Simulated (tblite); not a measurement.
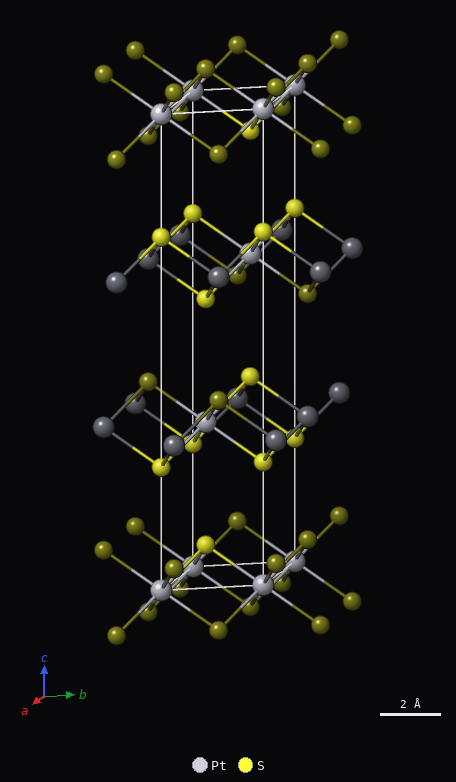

Figure 1. The structure as given in the input (ball-and-stick view of the cell 3 times as large as that of the calculation, set on its symmetry axes, seen slightly off an axis; neighbours outside the cell are drawn fainter). Near neighbours in the crystal (not all of them lie inside the picture): Pt has 6 S at 2.39 Å; S has 3 Pt at 2.39 Å.

## Single-point calculation of PtS2

The run: single-point calculation of PtS2 (3 atoms in the cell). Method and program: with the settings of its input (tblite 0.8.0).

The structure was built on a prototype by a generator. The geometry comes from this level: r2scan-rvv10. It belongs to a series of runs on one base structure; here: mixer-damping = 0.1.

### The program's output
```
------------------------------------------------------------
  cycle        total energy    energy error   density error
------------------------------------------------------------
      1     -300.5126214129  -3.0110177E+02   3.6772567E-01
      2     -300.6104412185  -9.7819806E-02   3.0820684E-01
      3     -300.6114013915  -9.6017294E-04   4.4410828E-02
      4     -300.7000364172  -8.8635026E-02   2.6528819E-02
      5     -300.6970431283   2.9932889E-03   1.7502167E-02
      6     -300.7011394136  -4.0962853E-03   4.1452856E-03
      7     -300.7011292663   1.0147297E-05   1.7024599E-03
      8     -300.7011882330  -5.8966759E-05   1.1577120E-03
      9     -300.7012660523  -7.7819290E-05   2.3079072E-04
     10     -300.7012664386  -3.8629787E-07   1.7021153E-04
     11     -300.7012661704   2.6825427E-07   9.0574897E-05
     12     -300.7012665517  -3.8131475E-07   1.9412189E-05
------------------------------------------------------------

 total:                                   7.875 sec
energy_per_cell -303.0554904501473
homo -10.79517609562367
lumo -9.678711171471534
stress [[6.684757431516489, -4.7431846390973666e-05, 2.338420179404841e-07], [-4.7431846390865056e-05, 6.6847024880316726, 7.203122368365048e-07], [2.338420179007271e-07, 7.203122370328838e-07, 3.9461225708850622]]
charges [0.02900495500896716, -0.014503906780174401, -0.01450431976914985]
electrons 22.0
```

This output came from the following input.

### Input
```python
import json
from ase import Atoms
from ase.build import make_supercell
from ase.units import Bohr, GPa, Hartree
from tblite.interface import Calculator

atoms = Atoms(['Pt', 'S', 'S'],
              cell=[[1.7644429, 1.01870158, 5.52304622], [-1.7644429, 1.01870158, 5.52304622], [0.0, -2.03740317, 5.52304622]],
              scaled_positions=[[0.0, 0.0, 0.0], [0.258304787, 0.258304787, 0.258304787], [0.741695213, 0.741695213, 0.741695213]],
              pbc=True)
cluster = make_supercell(atoms, [[3, -3, 0], [0, 3, -3], [1, 1, 1]])
calc = Calculator('GFN2-xTB', cluster.numbers, cluster.positions / Bohr, lattice=cluster.cell[:] / Bohr, periodic=cluster.pbc)
calc.set('temperature', 0.02 / Hartree)
calc.set('max-iter', 150)
calc.set('mixer-damping', 0.1)
res = calc.singlepoint()
levels = res.get('orbital-energies') * Hartree
nv = round(res.get('orbital-occupations').sum() / 2)
cells = len(cluster) // len(atoms)
out = {'energy_per_cell': res.get('energy') * Hartree / cells, 'homo': levels[nv - 1], 'lumo': levels[nv],
       'stress': (-res.get('virial') * Hartree / cluster.get_volume() / GPa).tolist(), 'charges': res.get('charges')[:len(atoms)].tolist(), 'electrons': 2 * nv / cells}
json.dump(out, open('results.json', 'w'))
for key, value in out.items():
    print(key, value)
```

Launched with:
```bash
python run.py
```

### Key numbers

- outcome: converged
- space group (tolerance 0.01 Å): R-3m (166)
- electrons treated: 22
- total energy: −303.0555 eV
- band gap: 1.12 eV
- pressure: 5.77 GPa
- hardware: 1 thread of Arm Neoverse V1, 24 GiB of memory available, shared host
- wall time: 8.5 s
- peak memory: 0.16 GiB

Settings chosen away from the usual ones: mixer-damping = 0.1.
